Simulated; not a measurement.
**Geometry relaxation, with input and output: Pb5Te2Se3 (part 1 of 2)**

The run: geometry relaxation of Pb5Te2Se3 (10 atoms in the cell). Method and program: DFT PBE, scalar-relativistic, plane waves, PAW, no spin polarisation.

The structure was made by a generator, so it may or may not be a known phase. Figures and captions count atoms from 1; the log counts them from 0 in places.

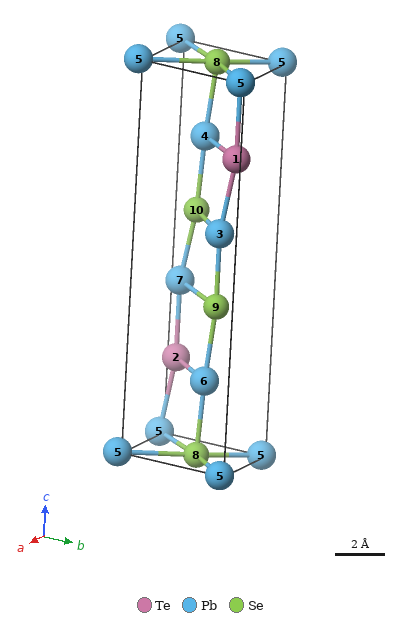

**Figure 1.** The input geometry (ball-and-stick view of the reduced cell, seen slightly off an axis; atoms are numbered from 1 in the order of the input). An atom can appear more than once, as a periodic image. Near neighbours in the periodic cell (some may lie outside the picture): Te has 6 Pb at 3.17 to 3.27 Å; Pb has 5 Se at 3.01 to 3.43 Å and 1 Te at 3.24 to 3.27 Å; Pb has 2 Se at 3.14 to 3.20 Å and 4 Te at 3.17 to 3.25 Å; Pb has 4 Se at 3.00 to 3.43 Å and 2 Te at 3.23 to 3.25 Å; Se has 6 Pb at 3.00 to 3.43 Å.

## Results in brief

- outcome: converged
- space group (tolerance 0.01 Å): Cm (8)
- electrons treated: 150
- free energy: −89904.0109 eV
- Fermi energy: 7.900 eV
- gap on the k-point mesh: 0.59 eV
- pressure: 0.00 GPa
- final volume: 327.06 Å³
- largest force (length of the vector) at the end: 0.001 eV/Å
- final cell: a = 16.203 Å, b = 16.203 Å, c = 4.579 Å, α = 98.03°, β = 98.03°, γ = 15.95°
- hardware: 4 threads of Intel Xeon @ 2.90GHz (Ice Lake), 64 GiB of memory available, shared host
- wall time: 3.1 min (CPU time 12 min)
- peak memory: 1.8 GiB

## Notes

Spin–orbit coupling is left out, which matters for Pb.

## Input
```yaml
crystal:
  lattice:
    - [16.0462492413, -2.2479070426, 0.0096423439]
    - [16.0462492413, 2.2479070426, 0.0096423439]
    - [-0.6488837008, 0.0, 4.5330275806]
  atoms:
    - { symbol: Te, position: [0.899137918, 0.899137918, 0.9192547811] }
    - { symbol: Te, position: [0.1023934536, 0.1023934536, 0.1220410088] }
    - { symbol: Pb, position: [0.7967065583, 0.7967065583, 0.7550578901] }
    - { symbol: Pb, position: [0.4002649091, 0.4002649091, 0.4071738116] }
    - { symbol: Pb, position: [0.0005281535, 0.0005281535, 0.9596439583] }
    - { symbol: Pb, position: [0.5996942129, 0.5996942129, 0.6062872023] }
    - { symbol: Pb, position: [0.2041351336, 0.2041351336, 0.1608916012] }
    - { symbol: Se, position: [0.5007913747, 0.5007913747, 0.5253992369] }
    - { symbol: Se, position: [0.7002922812, 0.7002922812, 0.7211344755] }
    - { symbol: Se, position: [0.3012264846, 0.3012264846, 0.3231160342] }
basis:
  ecutwfc: 420
kpoints:
  mp_grid: { grid: [6, 6, 6] }
hamiltonian:
  xc: pbe
scf:
  occupations: { method: fixed }
output:
  forces: true
  stress: true
  eigenvalues: true
  write_density: true
  write_potential: true
  elf: true
  volumetric_format: npy
relax:
  adjacent_minimum: "off"
  f_tol: 0.001
  max_steps: 60
  cell: { stress_tol: 0.01 }
```

Command:
```bash
dft run input.yaml --threads 4 --pin off --max-ram 8192MiB --backend cpu --events-out ev --progress --plain --runs-dir out
```

## The program's output
```
basis.fft_grid_basis auto: the FFT boxes are laid along the combinations [[1, -1, 0], [0, 1, 0], [0, 0, 1]] of the cell's own vectors, 4.496, 16.203 and 4.579 Å long. The dense box has 32×120×32 points. Along the cell's own vectors, as sized, it would have 120×120×32, 3.75 times as many. Of the 2 symmetry operations that the crystal satisfies within crystal.symmetry.tolerance (time reversal apart; of a slab, those that keep its plane) the dense box along the cell's own vectors carries 2, and the one as laid loses 1 of those. basis.fft_grid_basis: typed keeps the cell's own vectors: state it where this run's energies or levels are differenced outside the engine with another run's, or held beside a run that keeps those vectors. Those combinations have planes normal to reciprocal vector 3, as the cell's own vectors have. Each planar average written beside output.write_density, output.write_potential has a row for each plane of the box: 32. The volumetric files lie along those combinations, not along the cell's own vectors: a cube or XSF file states them, and fields.json those of NumPy files.
Engine: dft, x86_64-unknown-linux-gnu
Pseudopotentials: kind: paw
Pseudopotential: Te, paw, valence charge 16, recommended cutoff 420 eV (normal), Te.paw
Pseudopotential: Pb, paw, valence charge 14, recommended cutoff 420 eV (normal), Pb.paw
Pseudopotential: Se, paw, valence charge 16, recommended cutoff 420 eV (normal), Se.paw
Functional definition: PBE
  parameter kappa = 0.804
  parameter beta = 0.06672455060314922
  exchange = pbe_x(kappa = kappa, mu = beta*pi^2/3)
  correlation = pbe_c(beta = beta)
Crystal: 10 atoms, lattice volume = 327.045 Å³
Basis set: ecut = 420 eV, 6397 PW (Γ), FFT grids on a1−a2, a2, a3, exchange–correlation on 64×240×64 points (8 copies of the dense FFT grid, shifted against one another)
Bands: 90, of which v1, the nominal top of the filled ones, is band 75 counted from 1 (74 counted from 0)
Symmetry: 2 space group operations
Space group: Cm (ITA 8), of the structure as read, at distance tolerance 6.9e-5 Å
k-points: 68 of 216 (time reversal used)
Non-local potential: Te, projectors of the file, l = 0: 2, l = 1: 2, l = 2: 2, l = 3: 2
Non-local potential: Pb, projectors of the file, l = 0: 2, l = 1: 2, l = 2: 2, l = 3: 2
Non-local potential: Se, projectors of the file, l = 0: 2, l = 1: 2, l = 2: 3, l = 3: 1
PAW form: soft (Blöchl's): semilocal exchange-correlation on the pseudo side does not see the compensation charge
PAW one-centre angular grid: Te, 590 points (default); XC on 64 Gauss nodes
PAW one-centre angular grid: Pb, 590 points (default); XC on 64 Gauss nodes
PAW one-centre angular grid: Se, 590 points (default); XC on 64 Gauss nodes
Initial density: superposition of atomic densities (neutral atoms: chi_scale 0, normalization atom), corrected by the library's trained network
Initial wavefunctions: pseudopotential atomic-orbital guess
Functional: x = pbe(κ = 0.804, μ = 0.2195149727645171), c = pbe(β = 0.06672455060314922)
SCF iter   1: F=—  HF=-89904.019488 eV  |F-HF|=—  |Δ(HF+E_count)|=         —  Δρ=8.54e-4  dr2=1.15e-2  ethr=1.77e-3  ⟨swp⟩=5.0  Hψ=19264  notcnv=0  defer=777
preconditioner: auto → Resta (q_TF=auto, 2.396 Å⁻¹)  ε∞=3.1  [insulator: Δε(μ)=0.620 eV  Ē_g=14.120 eV  n_scr=80 (ndim 8)  ℏωp=20.5 eV  f_vac=0.026  ε∞_Penn≈3.1]
SCF iter   2: F=—  HF=-89904.010838 eV  |F-HF|=—  |Δ(HF+E_count)|=   8.65e-3  Δρ=5.06e-4  dr2=1.43e-3  ethr=7.65e-6  ⟨swp⟩=3.0  Hψ=11427  notcnv=0  defer=884
SCF iter   3: F=—  HF=-89904.010756 eV  |F-HF|=—  |Δ(HF+E_count)|=   8.26e-5  Δρ=2.48e-4  dr2=3.99e-4  ethr=9.57e-7  ⟨swp⟩=2.0  Hψ=6731  notcnv=0  defer=884
SCF iter   4: F=—  HF=-89904.010810 eV  |F-HF|=—  |Δ(HF+E_count)|=   5.48e-5  Δρ=9.80e-5  dr2=1.75e-4  ethr=2.66e-7  ⟨swp⟩=3.0  Hψ=9821  notcnv=0  defer=827
SCF iter   5: F=—  HF=-89904.010799 eV  |F-HF|=—  |Δ(HF+E_count)|=   1.12e-5  Δρ=4.44e-5  dr2=9.46e-6  ethr=1.16e-7  ⟨swp⟩=2.0  Hψ=6570  notcnv=0  defer=637
SCF iter   6: F=—  HF=-89904.010903 eV  |F-HF|=—  |Δ(HF+E_count)|=   1.04e-4  Δρ=1.12e-5  dr2=7.16e-7  ethr=6.30e-9  ⟨swp⟩=2.0  Hψ=10036  notcnv=0  defer=613
SCF iter   7: F=—  HF=-89904.010903 eV  |F-HF|=—  |Δ(HF+E_count)|=   1.64e-7  Δρ=5.35e-6  dr2=1.19e-7  ethr=4.78e-10  ⟨swp⟩=2.0  Hψ=10626  notcnv=0  defer=613
SCF iter   8: F=-89904.010903 eV  HF=-89904.010903 eV  |F-HF|=7.28e-10  |Δ(HF+E_count)|=   1.15e-7  Δρ=1.71e-6  dr2=2.69e-8  ethr=6.67e-11  ⟨swp⟩=17.9  Hψ=56854  notcnv=0
SCF 1 converged in 8 iterations: F = -89904.010903 eV  dr2 = 2.69e-8
  greatest PAW one-centre occupation: 1.000 electrons in one spin orbital (limit 2), on the Se atom at site 8 (counted from 0), in its partial waves of l = 2
relax step   1: F+E_penalty+E_count = -89904.01090342 eV  Δ(F+E_penalty+E_count) = +0.000e0 eV  max|allowed force component| = 2.418e-3 eV/Å  Δτ_max = 0.0000 Å  P = +0.002 GPa  Ω = 327.045 Å³  (8 SCF iters, dr2 threshold 1.00e-7 eV, accepted)
Crystal: 10 atoms, lattice volume = 327.072 Å³
Basis set: ecut = 420 eV, 6401 PW (Γ), FFT grids on a1−a2, a2, a3, exchange–correlation on 64×240×64 points (8 copies of the dense FFT grid, shifted against one another)
Initial density: handed on by an earlier stage of this run
Initial wavefunctions: those handed on with the density
iter 1 solved again at ethr=1.61e-8 eV; its pass at ethr=3.10e-3 eV (dr2=2.42e-5 eV) is discarded
SCF iter   1: F=—  HF=-89904.010817 eV  |F-HF|=—  |Δ(HF+E_count)|=         —  Δρ=3.91e-5  dr2=2.37e-5  ethr=1.61e-8  ⟨swp⟩=2.8  Hψ=21943  notcnv=0  defer=597
preconditioner: auto → Resta (q_TF=auto, 2.396 Å⁻¹)  ε∞=3.1  [insulator: Δε(μ)=0.594 eV  Ē_g=14.116 eV  n_scr=80 (ndim 8)  ℏωp=20.5 eV  f_vac=0.027  ε∞_Penn≈3.1]
SCF iter   2: F=—  HF=-89904.010817 eV  |F-HF|=—  |Δ(HF+E_count)|=   5.10e-7  Δρ=2.03e-5  dr2=4.58e-6  ethr=1.58e-8  ⟨swp⟩=2.0  Hψ=6566  notcnv=0  defer=592
SCF iter   3: F=—  HF=-89904.010906 eV  |F-HF|=—  |Δ(HF+E_count)|=   8.89e-5  Δρ=1.20e-5  dr2=6.09e-7  ethr=3.05e-9  ⟨swp⟩=2.2  Hψ=7340  notcnv=0  defer=592
SCF iter   4: F=—  HF=-89904.010906 eV  |F-HF|=—  |Δ(HF+E_count)|=   1.95e-8  Δρ=3.93e-6  dr2=7.96e-8  ethr=4.06e-10  ⟨swp⟩=2.0  Hψ=10254  notcnv=0  defer=592
SCF iter   5: F=—  HF=-89904.010906 eV  |F-HF|=—  |Δ(HF+E_count)|=   7.92e-9  Δρ=1.21e-6  dr2=8.78e-9  ethr=5.31e-11  ⟨swp⟩=2.0  Hψ=10616  notcnv=0  defer=592
SCF iter   6: F=—  HF=-89904.010906 eV  |F-HF|=—  |Δ(HF+E_count)|=   2.40e-9  Δρ=4.63e-7  dr2=2.19e-9  ethr=5.86e-12  ⟨swp⟩=2.0  Hψ=10628  notcnv=0  defer=592
SCF iter   7: F=-89904.010906 eV  HF=-89904.010906 eV  |F-HF|=0.00e0  |Δ(HF+E_count)|=  3.64e-10  Δρ=2.16e-7  dr2=3.11e-10  ethr=1.00e-12  ⟨swp⟩=11.8  Hψ=42449  notcnv=0
SCF 2 converged in 7 iterations: F = -89904.010906 eV  dr2 = 3.11e-10
relax step   2: F+E_penalty+E_count = -89904.01090603 eV  Δ(F+E_penalty+E_count) = -2.607e-6 eV  max|allowed force component| = 1.154e-3 eV/Å  Δτ_max = 0.0012 Å  P = -0.001 GPa  Ω = 327.072 Å³  energy of the carried Pulay correction = -2.979e-6 eV  (7 SCF iters, dr2 threshold 3.65e-10 eV, accepted)
Crystal: 10 atoms, lattice volume = 327.064 Å³
iter 1 solved again at ethr=6.03e-10 eV; its pass at ethr=3.10e-3 eV (dr2=9.05e-7 eV) is discarded
SCF iter   1: F=—  HF=-89904.010903 eV  |F-HF|=—  |Δ(HF+E_count)|=         —  Δρ=1.09e-5  dr2=9.25e-7  ethr=6.03e-10  ⟨swp⟩=3.0  Hψ=22036  notcnv=0  defer=160
preconditioner: auto → Resta (q_TF=auto, 2.396 Å⁻¹)  ε∞=3.1  [insulator: Δε(μ)=0.595 eV  Ē_g=14.116 eV  n_scr=80 (ndim 8)  ℏωp=20.5 eV  f_vac=0.027  ε∞_Penn≈3.1]
SCF iter   2: F=—  HF=-89904.010908 eV  |F-HF|=—  |Δ(HF+E_count)|=   4.99e-6  Δρ=5.03e-6  dr2=1.57e-7  ethr=6.03e-10  ⟨swp⟩=2.0  Hψ=9472  notcnv=0  defer=160
SCF iter   3: F=—  HF=-89904.010908 eV  |F-HF|=—  |Δ(HF+E_count)|=   1.76e-8  Δρ=2.64e-6  dr2=4.32e-8  ethr=1.04e-10  ⟨swp⟩=2.0  Hψ=6376  notcnv=0  defer=160
SCF iter   4: F=—  HF=-89904.010908 eV  |F-HF|=—  |Δ(HF+E_count)|=   1.63e-9  Δρ=8.08e-7  dr2=3.36e-9  ethr=2.88e-11  ⟨swp⟩=2.0  Hψ=6560  notcnv=0  defer=160
SCF iter   5: F=—  HF=-89904.010908 eV  |F-HF|=—  |Δ(HF+E_count)|=  9.31e-10  Δρ=3.07e-7  dr2=7.97e-10  ethr=2.24e-12  ⟨swp⟩=2.0  Hψ=10288  notcnv=0  defer=160
SCF iter   6: F=—  HF=-89904.010908 eV  |F-HF|=—  |Δ(HF+E_count)|=  2.91e-11  Δρ=1.18e-7  dr2=1.76e-10  ethr=1.00e-12  ⟨swp⟩=2.0  Hψ=6389  notcnv=0  defer=160
SCF iter   7: F=-89904.010908 eV  HF=-89904.010908 eV  |F-HF|=0.00e0  |Δ(HF+E_count)|=  2.91e-11  Δρ=4.85e-8  dr2=1.00e-11  ethr=1.00e-12  ⟨swp⟩=10.4  Hψ=35900  notcnv=0
SCF 3 converged in 7 iterations: F = -89904.010908 eV  dr2 = 1.00e-11
relax step   3: F+E_penalty+E_count = -89904.01090771 eV  Δ(F+E_penalty+E_count) = -1.678e-6 eV  max|allowed force component| = 4.997e-4 eV/Å  Δτ_max = 0.0003 Å  P = -0.000 GPa  Ω = 327.064 Å³  energy of the carried Pulay correction = -2.124e-6 eV  (7 SCF iters, dr2 threshold 8.33e-11 eV, accepted)
Initial wavefunctions: pseudopotential atomic-orbital guess (no wavefunctions were taken with the density)
iter 1 solved again at ethr=9.63e-8 eV; its pass at ethr=3.10e-3 eV (dr2=1.44e-4 eV) is discarded
SCF iter   1: F=—  HF=-89904.010802 eV  |F-HF|=—  |Δ(HF+E_count)|=         —  Δρ=1.51e-5  dr2=1.72e-8  ethr=9.63e-8  ⟨swp⟩=3.6  Hψ=38397  notcnv=0  defer=884
eigensolver tolerance schedule: the retry pair's looser diagonalisation over-reported the residual by 8379.32 of it (diagonalisation noise at 0.35 of the residual, at the tolerance the schedule requests for it); recorded, not acted on — ethr = c·dr2/N_el stays at c = 1.0e-1
preconditioner: auto → Resta (q_TF=auto, 2.396 Å⁻¹)  ε∞=3.1  [insulator: Δε(μ)=0.595 eV  Ē_g=14.119 eV  n_scr=80 (ndim 8)  ℏωp=20.5 eV  f_vac=0.027  ε∞_Penn≈3.1]
SCF iter   2: F=—  HF=-89904.010905 eV  |F-HF|=—  |Δ(HF+E_count)|=   1.04e-4  Δρ=7.62e-6  dr2=4.74e-9  ethr=1.15e-11  ⟨swp⟩=3.6  Hψ=15293  notcnv=0  defer=849
SCF iter   3: F=—  HF=-89904.010909 eV  |F-HF|=—  |Δ(HF+E_count)|=   3.81e-6  Δρ=2.75e-6  dr2=5.24e-10  ethr=3.16e-12  ⟨swp⟩=2.1  Hψ=8847  notcnv=0  defer=849
SCF iter   4: F=—  HF=-89904.010910 eV  |F-HF|=—  |Δ(HF+E_count)|=   5.73e-7  Δρ=9.86e-8  dr2=3.42e-11  ethr=1.00e-12  ⟨swp⟩=1.0  Hψ=5528  notcnv=0  defer=849
SCF iter   5: F=—  HF=-89904.010910 eV  |F-HF|=—  |Δ(HF+E_count)|=    0.00e0  Δρ=5.93e-8  dr2=1.09e-11  ethr=1.00e-12  ⟨swp⟩=1.0  Hψ=5528  notcnv=0  defer=849
SCF iter   6: F=-89904.010910 eV  HF=-89904.010910 eV  |F-HF|=1.46e-11  |Δ(HF+E_count)|=    0.00e0  Δρ=2.36e-8  dr2=1.08e-12  ethr=1.00e-12  ⟨swp⟩=14.4  Hψ=40097  notcnv=0
SCF 4 converged in 6 iterations: F = -89904.010910 eV  dr2 = 1.08e-12
relax step   4: F+E_penalty+E_count = -89904.01090987 eV  Δ(F+E_penalty+E_count) = -2.161e-6 eV  max|allowed force component| = 4.989e-4 eV/Å  Δτ_max = 0.0000 Å  P = -0.000 GPa  Ω = 327.064 Å³  stress off target by 3.96e-4 GPa  SCF on the basis re-selected at this cell (its energy is not comparable with the rows above)  (6 SCF iters)
```

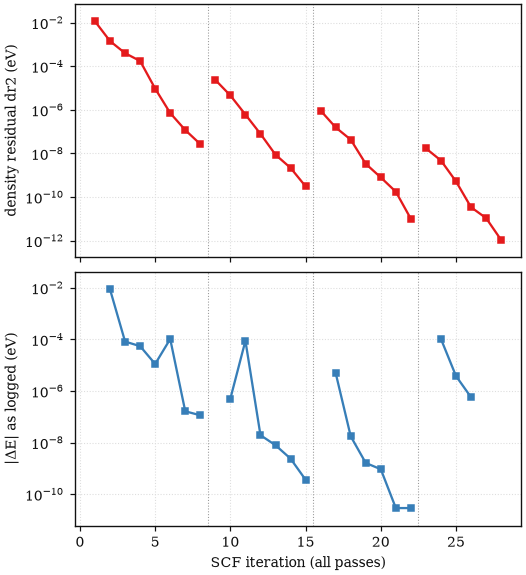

**Figure 2.** Convergence of the self-consistent field: density residual dr2 and size of the energy change against the SCF iteration. The dotted lines part the SCF passes of the relaxation: geometry steps, rejected trials and re-solves on a re-selected basis. The passes take 8, 7, 7 and 6 iterations.

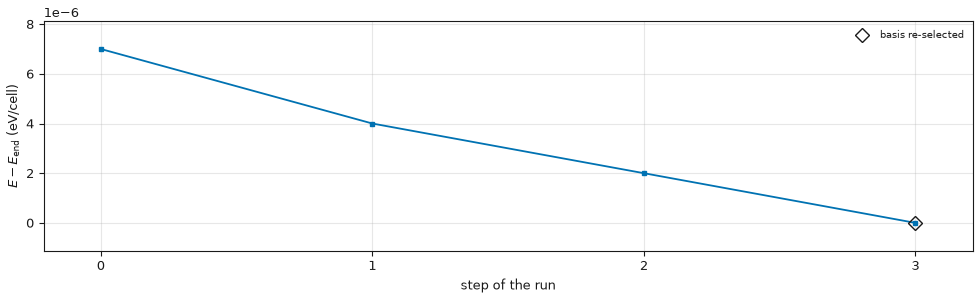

**Figure 3.** Progress of the relaxation, step by step (the first geometry is step 0 here and step 1 in the log). No atom moves by more than 0.005 Å. The cell stays as it was. The space group stays Cm (No. 8). The energy falls by next to nothing (0.0 meV per cell of the calculation) in 2 geometry steps. The largest force component goes from 0.0024 to 0.0005 eV/Å. Pressure: 0.00 GPa at the start and 0.00 GPa at the end. A last SCF at the same geometry on a re-selected plane-wave basis shifts the energy by next to nothing (0.0 meV per cell of the calculation).

```
basis re-selected at this cell: Δ(F+E_penalty+E_count) = -2.161e-6 eV, ΔP = +0.000 GPa vs the last step (what re-selecting the basis moved, of the pressure what is left beyond the Pulay correction that the steps carried, after the strain that the cell walked since its last selection, with what the two solves' SCF thresholds leave and, on support functions, any second-order correction that the steps lacked; it is no measure of the basis error at this ecutwfc). This SCF's stress stands 3.96e-4 GPa from its target on what of the cell is left free (relax.cell.stress_tol is 1.00e-2 GPa) and its largest allowed force component is 4.99e-4 eV/Å (relax.f_tol is 1.00e-3 eV/Å): within both
SCF converged after 6 iterations
Free energy (F): -89904.010910 eV
Harris-Foulkes:  -89904.010910 eV  (|F-HF|=1.46e-11)
Internal energy: -89904.010910 eV  (E = F + TS)
E sigma→0 (E₀):  -89904.010910 eV
Fermi energy:    7.900196 eV
--- Per-component energies (eV) ---
  E_band       = -2028.831937
  E_kinetic    = 2148.599490
  E_local      = -15961.534849  (includes V_loc(G=0)·N_el)
  E_nonlocal   = -657.983685
  E_hartree    = 7683.872841
  E_xc         = -1665.086535
  E_vxc        = -1164.061018  (∫ρ·V_xc dr)
  E_paw        = -67077.598038  (= ΣΔE_a)
  E_vpaw       = -1761.595693  (= ΣTr[D̂ρ^β])
  E_aug_tail   = -0.001957  (compensation charges beyond the density's cutoff)
  E_ewald      = -14374.278177
  E_smearing   = -0.000000  (= −TS)
  E_closure    = 0.000000  (closes the sum)
  Σ components = -89904.010910   (vs F -89904.010910, Δ=0.00e0)
```
